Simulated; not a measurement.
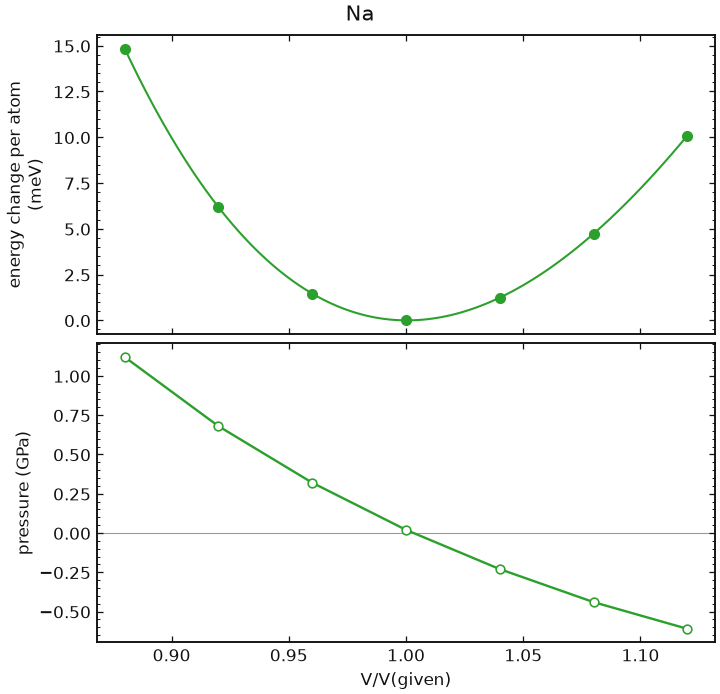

The figure shows the energy change per atom and pressure against V/V(given) for Na, space group P6/mmm (No. 191).

Starting cell:
```
Na
1.0
     6.14013    0.00000    0.00000
    -3.07006    5.31750    0.00000
     0.00000    0.00000    3.64143
Na
3
Direct
  0.00000 0.00000 0.00000
  0.33333 0.66667 0.50000
  0.66667 0.33333 0.50000
```

Method: plane-wave DFT, scalar-relativistic PAW made under PBE with cores redone for the functional, no dispersion; the given relaxed cell is scaled uniformly, energy at zero smearing counts from the unscaled cell, pressure at the given Fermi-Dirac smearing is positive in compression. Level: revPBE, no spin polarisation.

wave cutoff 420 eV; smearing width 0.1 eV; k mesh 7×7×10.

V(given) is 39.63 Å³/atom.

Q: How stiff is the solid, and where is its volume at rest?

A: A third-order Birch–Murnaghan fit gives V0 = 39.65 Å³/atom, B0 = 6.8 GPa and B′ = 3.6.

Q: How does the pressure vary with V/V(given)?

A: It falls from 1.12 GPa at V/V(given) 0.88 to −0.61 GPa at 1.12, and changes sign near 1.00.

The computed values:

```json
{"V/V(given)": "0.88", "energy change per atom (meV)": "14.84", "pressure (GPa)": "1.12"}
{"V/V(given)": "0.92", "energy change per atom (meV)": "6.18", "pressure (GPa)": "0.68"}
{"V/V(given)": "0.96", "energy change per atom (meV)": "1.46", "pressure (GPa)": "0.32"}
{"V/V(given)": "1.00", "energy change per atom (meV)": "0.00", "pressure (GPa)": "0.02"}
{"V/V(given)": "1.04", "energy change per atom (meV)": "1.24", "pressure (GPa)": "-0.23"}
{"V/V(given)": "1.08", "energy change per atom (meV)": "4.73", "pressure (GPa)": "-0.44"}
{"V/V(given)": "1.12", "energy change per atom (meV)": "10.09", "pressure (GPa)": "-0.61"}
```

Cost: 7 timed runs behind this (revPBE equation of state; inputs of 3 atoms) took 1.7 to 3.1 s of wall time each (median 2.2 s), on 2 threads of Arm Neoverse V1. Launch command: `dft run input.yaml --threads 2 --pin off --max-ram 5120MiB --backend cpu --events-out ev --progress --plain --runs-dir out`. The hosts were shared, and the program was a development build.
